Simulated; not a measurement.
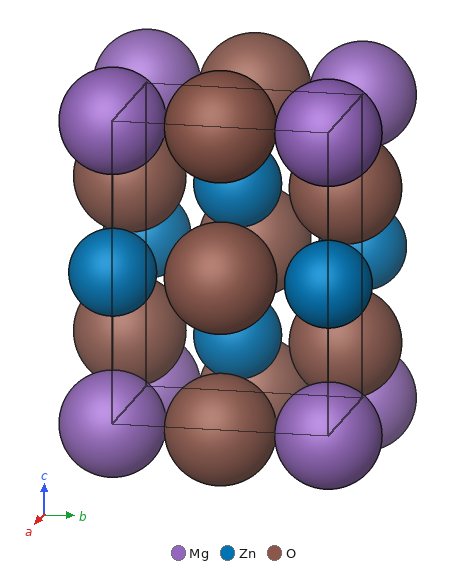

This space-filling model is shown slightly off an axis. Atoms at the boundary of the conventional unit cell (the box) are drawn once for each face, edge or corner they touch. Cell: a = 3.05 Å, b = 4.31 Å, c = 6.09 Å, α = 90.00°, β = 90.00°, γ = 90.00°.

Provenance: a structure type filled with these elements by a generator (whether the compound takes this form wasn't checked). Earlier steps of the study, as a rule a relaxation of our own, may have changed the cell and positions, so they can lie some per cent off the listed ones. The program was used for an electronic-structure calculation on it.

Describe the crystal.

The formula is MgZn$_{3}$O$_{4}$. Its lattice is primitive orthorhombic, its space group Pmmm (No. 47). In the cell are 1 Mg, 3 Zn, 4 O, which makes 1 formula unit. Each Mg atom is coordinated by six O in an octahedral arrangement at about 2.1 Å. Each Zn atom is coordinated by six O in an octahedral arrangement at about 2.2 Å. O takes three kinds of site: 2s with four Zn and two Mg in an octahedral arrangement (about 2.2 Å to Zn, 2.1 Å to Mg); 1e with four Zn and two Mg in an octahedral arrangement (about 2.2 Å to Zn, 2.2 Å to Mg); 1g with six Zn in an octahedral arrangement at about 2.2 Å.

The numbers come from an electronic-structure code, DFT PBE, scalar-relativistic, plane waves, PAW, using a cutoff energy of 420 eV, k-points on a 10×6×6 grid, Gaussian smearing of 0.02 eV, no spin polarisation.

Does it come out as a metal, or with a gap?

A semiconductor at this level, with a gap of 1.17 eV, indirect.

What does a Bader analysis give?

Mg +1.73 e; Zn +1.25 e; O -1.41 to -1.27 e.

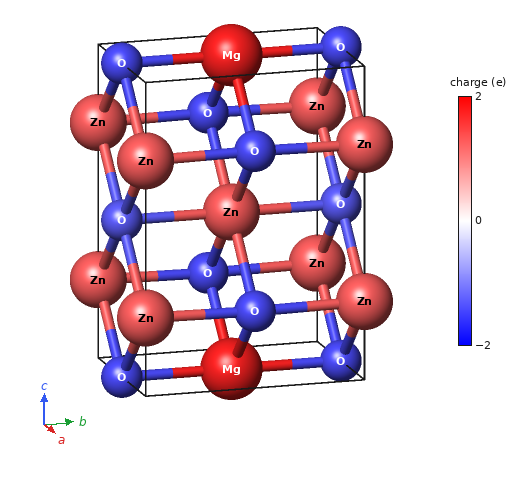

The atoms coloured by those charges. The run's cell of 8 atoms is drawn, so axes and origin can differ from the first picture.

Is this the optimised geometry for these settings?

Yes. The largest force is 0.01 eV/Å. The pressure is 0.0 GPa, close to zero.
